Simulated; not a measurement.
## Band-structure calculation of Mg$_{2}$ZnO$_{3}$

The run: band-structure calculation of Mg$_{2}$ZnO$_{3}$ (6 atoms in the cell). Method and program: DFT PBE, scalar-relativistic, plane waves, PAW, no spin polarisation.

The structure was made by a generator, so it may or may not be a known phase.

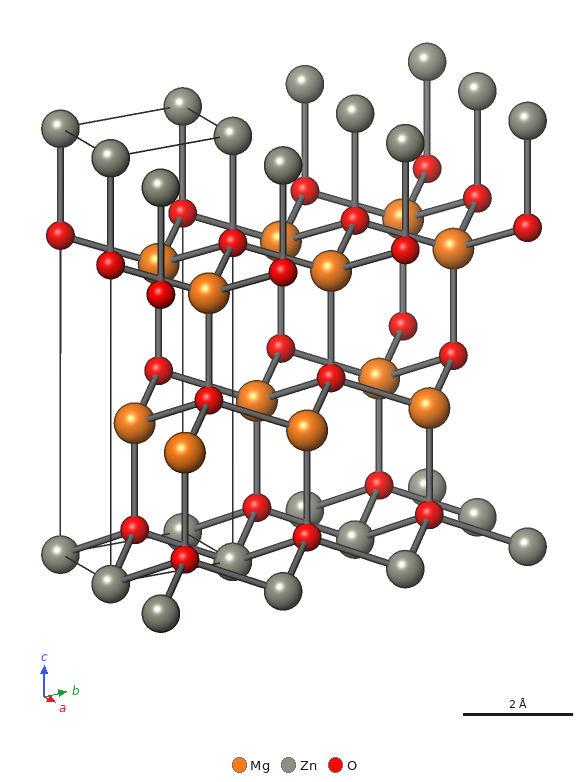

Figure 1. The structure as given in the input (ball-and-stick view of the cell of the calculation, repeated 2 × 3 × 1, seen slightly off an axis).

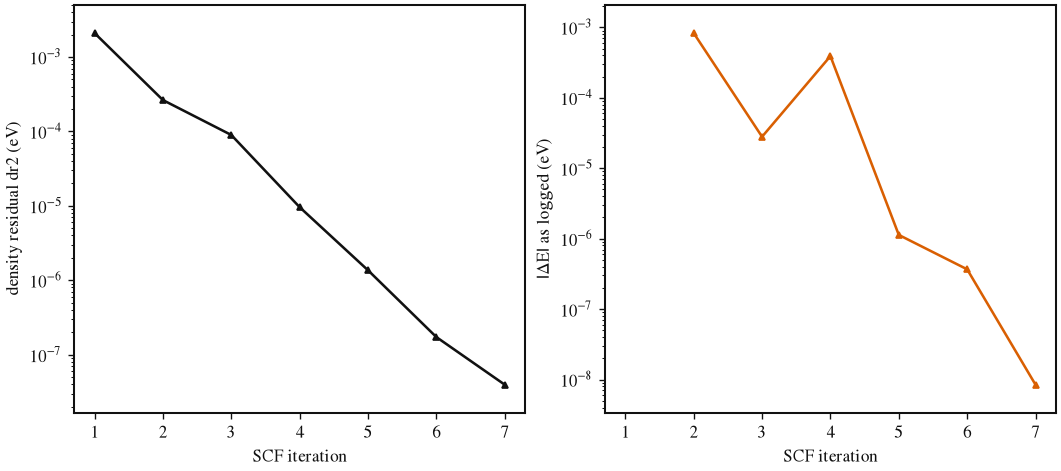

Figure 2. Convergence of the self-consistent field: density residual dr2 and size of the energy change against the SCF iteration. The residual falls at every step.

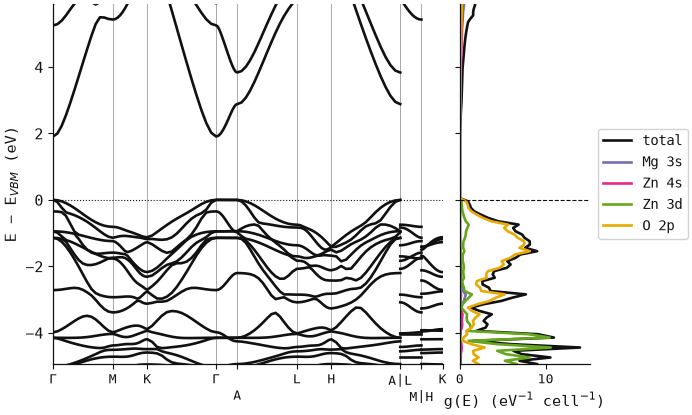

Figure 3. Band structure along Γ–M–K–Γ–A–L–H–A|L–M|H–K and density of states (projected on Löwdin-orthogonalised atomic shells), with energies from the valence-band top. There is a gap of 1.91 eV on this path, direct, at Γ.

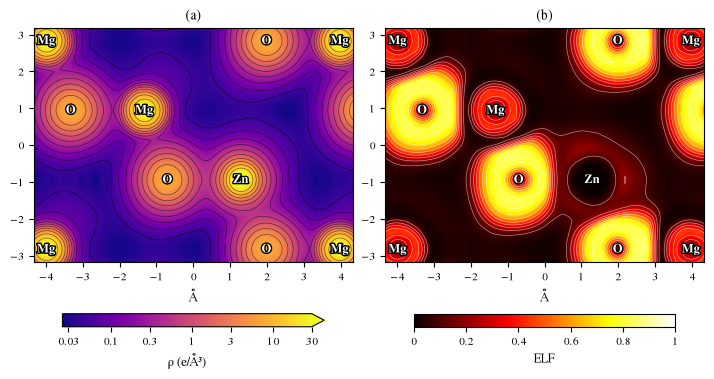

Figure 4. (a) valence pseudo-density; (b) ELF on the (110) plane of the conventional cell. Atoms in the plane: Mg, Zn and O. Mg–O (1.99 Å): the density is about 0.44 e/Å³ at the midpoint; the ELF is about 0.35 at the midpoint. Zn–O (2.00 Å): ρ is about 0.6 e/Å³ halfway; the ELF is about 0.25 at the midpoint. Away from the nuclei the density in this plane falls to 0.03 e/Å³ at its lowest. The plotted fields are those of the smooth pseudo-waves, so they aren't physical inside the PAW spheres.

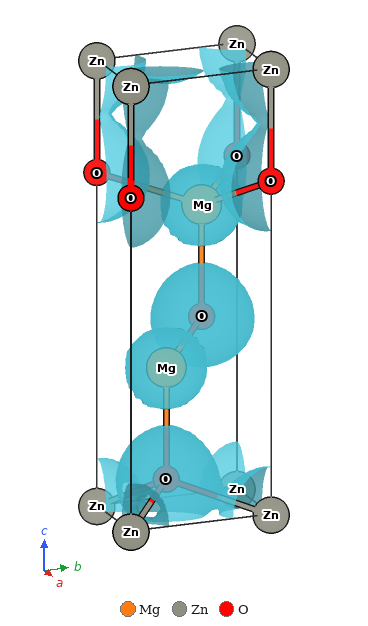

Figure 5. Isosurface of the valence pseudo-density at 0.5 e/Å³ (cyan), seen slightly off an axis. Sticks mark near contacts. The outline is the cell set on symmetry axes. At this value the density is joined into sheets; it holds about 85 % of the electrons treated as valence (semicore included). It is pinched off along the Mg–O (1.99 Å) contacts. On the grid the lowest density along these lines, outside the cores, is 0.37 e/Å³ (Mg–O, 1.99 Å) and 0.59 e/Å³ (Zn–O, 2.00 Å).

The input and output of the run follow.

**The input**
```yaml
crystal:
  lattice:
    - [3.2663626489, 2.9e-09, 0.0]
    - [-1.6331813269, 2.8287530305, 0.0]
    - [0.0, 0.0, 7.962366522]
  atoms:
    - { symbol: Mg, position: [0.6666666667, 0.3333333333, 0.3347850337] }
    - { symbol: Mg, position: [0.3333333333, 0.6666666667, 0.6687701426] }
    - { symbol: Zn, position: [0.0, 0.0, -0.0025203841] }
    - { symbol: O, position: [0.6666666667, 0.3333333333, 0.0844358583] }
    - { symbol: O, position: [0.3333333333, 0.6666666667, 0.4176490605] }
    - { symbol: O, position: [0.0, 0.0, 0.7468802891] }
basis:
  ecutwfc: 420
kpoints:
  mp_grid: { grid: [12, 12, 4] }
  band_path:
    path:
      - [[0.0, 0.0, 0.0], [0.5, 0.0, 0.0], [0.33333333, 0.33333333, 0.0], [0.0, 0.0, 0.0], [0.0, 0.0, 0.5], [0.5, 0.0, 0.5], [0.33333333, 0.33333333, 0.5], [0.0, 0.0, 0.5]]
      - [[0.5, 0.0, 0.5], [0.5, 0.0, 0.0]]
      - [[0.33333333, 0.33333333, 0.5], [0.33333333, 0.33333333, 0.0]]
    npoints: 14
hamiltonian:
  xc: pbe
scf:
  occupations: { method: gaussian, width: 0.02 }
  n_extra_bands: 15
output:
  forces: true
  stress: true
  eigenvalues: true
  populations: true
  dos: { projected: true, de: 0.02, nscf_kmesh: { grid: [18, 18, 6] } }
  bader: true
  write_density: true
  write_potential: true
  elf: true
  volumetric_format: npy
```

Run as:
```bash
dft run input.yaml --threads 1 --pin off --max-ram 2560MiB --backend cpu --events-out ev --progress --plain --runs-dir out
```

**What the program printed**
```
scf.n_extra_bands = 15 over 25 filled bands (N_el = 50.0): the run solves 40 bands
Engine: dft, x86_64-unknown-linux-gnu
Pseudopotentials: kind: paw
Pseudopotential: Mg, paw, valence charge 10, recommended cutoff 420 eV (normal), Mg.paw
Pseudopotential: Zn, paw, valence charge 12, recommended cutoff 420 eV (normal), Zn.paw
Pseudopotential: O, paw, valence charge 6, recommended cutoff 420 eV (normal), O.paw
Functional definition: PBE
  parameter kappa = 0.804
  parameter beta = 0.06672455060314922
  exchange = pbe_x(kappa = kappa, mu = beta*pi^2/3)
  correlation = pbe_c(beta = beta)
Crystal: 6 atoms, lattice volume = 73.570 Å³
Basis set: ecut = 420 eV, 1515 PW (Γ), exchange–correlation on 48×48×108 points (8 copies of the dense FFT grid, shifted against one another)
Bands: 40, of which v1, the nominal top of the filled ones, is band 25 counted from 1 (24 counted from 0)
Symmetry: 6 space group operations
Space group: P3m1 (ITA 156), of the structure as read, at distance tolerance 4.2e-5 Å
k-points: 69 of 576 (time reversal used)
Non-local potential: Mg, projectors of the file, l = 0: 3, l = 1: 2, l = 2: 1
Non-local potential: Zn, projectors of the file, l = 0: 2, l = 1: 2, l = 2: 3, l = 3: 1
Non-local potential: O, projectors of the file, l = 0: 2, l = 1: 2, l = 2: 1
PAW form: soft (Blöchl's): semilocal exchange-correlation on the pseudo side does not see the compensation charge
PAW one-centre angular grid: Mg, 110 points (default); XC on 64 Gauss nodes
PAW one-centre angular grid: Zn, 590 points (default); XC on 64 Gauss nodes
PAW one-centre angular grid: O, 110 points (default); XC on 64 Gauss nodes
Initial density: superposition of atomic densities (neutral atoms: chi_scale 0, normalization atom), corrected by the library's trained network
Initial wavefunctions: pseudopotential atomic-orbital guess
Functional: x = pbe(κ = 0.804, μ = 0.2195149727645171), c = pbe(β = 0.06672455060314922)
SCF iter   1: F=—  HF=-8874.751728 eV  |F-HF|=—  |Δ(HF+E_count)|=         —  Δρ=1.37e-3  dr2=2.10e-3  ethr=1.77e-3  ⟨swp⟩=6.0  Hψ=12755  notcnv=0  defer=168
preconditioner: auto → Resta (q_TF=auto, 2.558 Å⁻¹)  ε∞=3.1  [insulator: Δε(μ)=1.930 eV  Ē_g=17.216 eV  σ=0.020 eV  W_gap=1.00  n_scr=24 (ndim 8)  ℏωp=25.2 eV  f_vac=0.016  D(μ)=0.00/eV (n_scr^D=0)  ε∞_Penn≈3.1]
SCF iter   2: F=—  HF=-8874.750898 eV  |F-HF|=—  |Δ(HF+E_count)|=   8.30e-4  Δρ=6.84e-4  dr2=2.64e-4  ethr=4.20e-6  ⟨swp⟩=2.4  Hψ=4517  notcnv=0  defer=667
SCF iter   3: F=—  HF=-8874.750870 eV  |F-HF|=—  |Δ(HF+E_count)|=   2.80e-5  Δρ=2.84e-4  dr2=8.96e-5  ethr=5.27e-7  ⟨swp⟩=2.0  Hψ=3094  notcnv=0  defer=667
SCF iter   4: F=—  HF=-8874.751261 eV  |F-HF|=—  |Δ(HF+E_count)|=   3.91e-4  Δρ=1.21e-4  dr2=9.59e-6  ethr=1.79e-7  ⟨swp⟩=2.1  Hψ=3123  notcnv=0  defer=667
SCF iter   5: F=—  HF=-8874.751262 eV  |F-HF|=—  |Δ(HF+E_count)|=   1.13e-6  Δρ=4.59e-5  dr2=1.36e-6  ethr=1.92e-8  ⟨swp⟩=2.0  Hψ=3265  notcnv=0  defer=667
SCF iter   6: F=—  HF=-8874.751262 eV  |F-HF|=—  |Δ(HF+E_count)|=   3.67e-7  Δρ=1.82e-5  dr2=1.72e-7  ethr=2.72e-9  ⟨swp⟩=2.0  Hψ=3069  notcnv=0  defer=667
SCF iter   7: F=-8874.751262 eV  HF=-8874.751262 eV  |F-HF|=5.82e-9  |Δ(HF+E_count)|=   8.44e-9  Δρ=8.19e-6  dr2=3.94e-8  ethr=2.00e-10  ⟨swp⟩=14.6  Hψ=20489  notcnv=0
SCF 1 converged in 7 iterations: F = -8874.751262 eV  dr2 = 3.94e-8
  greatest PAW one-centre occupation: 1.000 electrons in one spin orbital (limit 2), on the Mg atom at site 1 (counted from 0), in its partial waves of l = 0
NSCF: frozen V_eff on 129 k-points
NSCF: frozen V_eff on 202 k-points
SCF converged after 7 iterations
Free energy (F): -8874.751262 eV
Harris-Foulkes:  -8874.751262 eV  (|F-HF|=5.82e-9)
Internal energy: -8874.751262 eV  (E = F + TS)
E sigma→0 (E₀):  -8874.751262 eV
Fermi energy:    6.631333 eV
--- Per-component energies (eV) ---
  E_band       = -656.676784
  E_kinetic    = 812.037938
  E_local      = -5817.020428  (includes V_loc(G=0)·N_el)
  E_nonlocal   = 953.171333
  E_hartree    = 2185.315116
  E_xc         = -418.361192
  E_vxc        = -411.694834  (∫ρ·V_xc dr)
  E_paw        = -2889.718494  (= ΣΔE_a)
  E_vpaw       = -563.817635  (= ΣTr[D̂ρ^β])
  E_aug_tail   = 0.006994  (compensation charges beyond the density's cutoff)
  E_ewald      = -3700.182529
  E_smearing   = -0.000000  (= −TS)
  E_closure    = 0.000000  (closes the sum)
  Σ components = -8874.751262   (vs F -8874.751262, Δ=0.00e0)
--- Forces (eV/Å), atoms counted from 1 ---
  atom   1  Mg    -0.00000000     0.00000000    -0.00060376
  atom   2  Mg     0.00000000     0.00000000    -0.00302011
  atom   3  Zn     0.00000000     0.00000000     0.00044836
  atom   4  O      0.00000000     0.00000000    -0.00015745
  atom   5  O      0.00000000    -0.00000000     0.00152134
  atom   6  O     -0.00000000    -0.00000000     0.00186098
  max |Σ_I F_I| component: 4.94e-5 eV/Å
--- Stress (GPa, compression-positive) ---
       -0.006782       0.000000      -0.000000
        0.000000      -0.006782      -0.000000
       -0.000000       0.000000      -0.017235
  P = ⅓ Tr σ = -0.0103 GPa (-0.103 kbar)
--- Band table (eV; the first three rows and the last of 69) ---
  k-point 0: bands = ["-66.8943", "-66.8866", "-33.6666", "-33.6479", "-33.6431", "-33.6431", "-33.6327", "-33.6327", "-11.3882", "-10.9130", "-10.5853", "0.6191", "0.6191", "0.6474", "1.5246", "1.5246", "1.6899", "2.9596", "4.5335", "4.5335", "4.7280", "4.7280", "5.3294", "5.6760", "5.6760", "7.5865", "10.9294", "11.5973", "15.7361", "16.0625", "19.0323", "19.0323", "19.7590", "19.7590", "20.7401", "20.9310", "20.9310", "23.0684", "23.8188", "24.2935"]
  k-point 1: bands = ["-66.8943", "-66.8866", "-33.6666", "-33.6479", "-33.6431", "-33.6431", "-33.6327", "-33.6327", "-11.3665", "-10.9672", "-10.5522", "0.6193", "0.6193", "0.6858", "1.5246", "1.5246", "1.5478", "3.1995", "4.5323", "4.5323", "4.7308", "4.7308", "5.0246", "5.6751", "5.6751", "7.9968", "10.1862", "12.3059", "14.7372", "17.2517", "18.9242", "18.9242", "19.9530", "19.9530", "20.0983", "21.0028", "21.0028", "23.2594", "23.7534", "23.7534"]
  k-point 2: bands = ["-66.8943", "-66.8866", "-33.6665", "-33.6479", "-33.6431", "-33.6431", "-33.6327", "-33.6327", "-11.3401", "-11.0201", "-10.5251", "0.6193", "0.6193", "0.7328", "1.4175", "1.5246", "1.5246", "3.4729", "4.5309", "4.5309", "4.6990", "4.7334", "4.7334", "5.6740", "5.6740", "8.5594", "9.5113", "12.9093", "14.0689", "18.5396", "18.8445", "18.8445", "18.9116", "20.1270", "20.1270", "21.0856", "21.0856", "23.4267", "23.4267", "23.5240"]
  k-point 68: bands = ["-66.8923", "-66.8848", "-33.6669", "-33.6625", "-33.6607", "-33.6498", "-33.6484", "-33.6479", "-10.7625", "-10.5104", "-10.1968", "0.7333", "1.0641", "1.1682", "1.4787", "1.7167", "1.7517", "2.4073", "2.8501", "3.2495", "3.5560", "3.9974", "4.1728", "4.2545", "4.2669", "12.8622", "12.9649", "13.1825", "13.8622", "15.1871", "15.7269", "16.3865", "17.8476", "17.9767", "18.6995", "19.2038", "19.5691", "23.7547", "23.7868", "24.1286"]
--- Löwdin populations: 6 sites ---
  site symbol       q [e]
     0     Mg      8.4677
     1     Mg      8.4656
     2     Zn     10.5972
     3      O      7.2757
     4      O      7.3889
     5      O      7.3533
  spilling = 0.009032 (of n_electrons = 50.000000)
--- Bader charges: 6 sites ---
  site symbol  charge [e]  shift [e]
     0     Mg      1.7002     0.0057
     1     Mg      1.7007     0.0059
     2     Zn      1.1767     0.0102
     3      O     -1.3247     0.0089
     4      O     -1.6917     0.0056
     5      O     -1.5613     0.0072
  estimated error of the sums over rays = 4.5e-4 e
```

**File bader_charges.tsv**
```
# site	symbol	x_ang	y_ang	z_ang	partial_charge_e	electrons	volume_ang3	relative_density_drop	shared_charge_e	partial_wave_shift_e
# quadrature_error_electrons = 4.5e-4
0	Mg	1.6332	0.9429	2.6657	1.70023	10.29977	5.37	-	1.70023	0.00568
1	Mg	0.0000	1.8858	5.3250	1.70071	10.29929	5.32	-	1.70071	0.00586
2	Zn	0.0000	0.0000	-0.0201	1.17671	28.82329	11.57	-	1.17671	0.01024
3	O	1.6332	0.9429	0.6723	-1.32472	9.32472	14.75	-	-1.32472	0.00890
4	O	0.0000	1.8858	3.3255	-1.69167	9.69167	19.14	-	-1.69167	0.00564
5	O	0.0000	0.0000	5.9469	-1.56125	9.56125	17.42	-	-1.56125	0.00724
```

**File populations.tsv**
```
# site	symbol	l	j	q
# orbitals = lowdin
# n_electrons = 50.000000
# spilling = 0.009032
0	Mg	0_2S	-	1.997440
0	Mg	0_3S	-	0.470452
0	Mg	1_2P	-	5.999787
1	Mg	0_2S	-	1.997362
1	Mg	0_3S	-	0.468447
1	Mg	1_2P	-	5.999773
2	Zn	0_4S	-	0.621123
2	Zn	2_3D	-	9.976086
3	O	0_2S	-	1.871302
3	O	1_2P	-	5.404372
4	O	0_2S	-	1.854110
4	O	1_2P	-	5.534806
5	O	0_2S	-	1.856792
5	O	1_2P	-	5.496527
```

**Key numbers**

- outcome: converged
- space group (tolerance 0.01 Å): P3m1 (156)
- electrons treated: 50
- free energy: −8874.7513 eV
- Fermi energy: 6.631 eV
- gap on the k-point mesh: 1.91 eV
- gap on the band path: 1.91 eV
- pressure: −0.01 GPa
- largest force (length of the vector): 0.003 eV/Å
- hardware: 1 thread of Intel Xeon (Granite Rapids), 128 GiB of memory available, shared host
- wall time: 68 s
- peak memory: 0.62 GiB
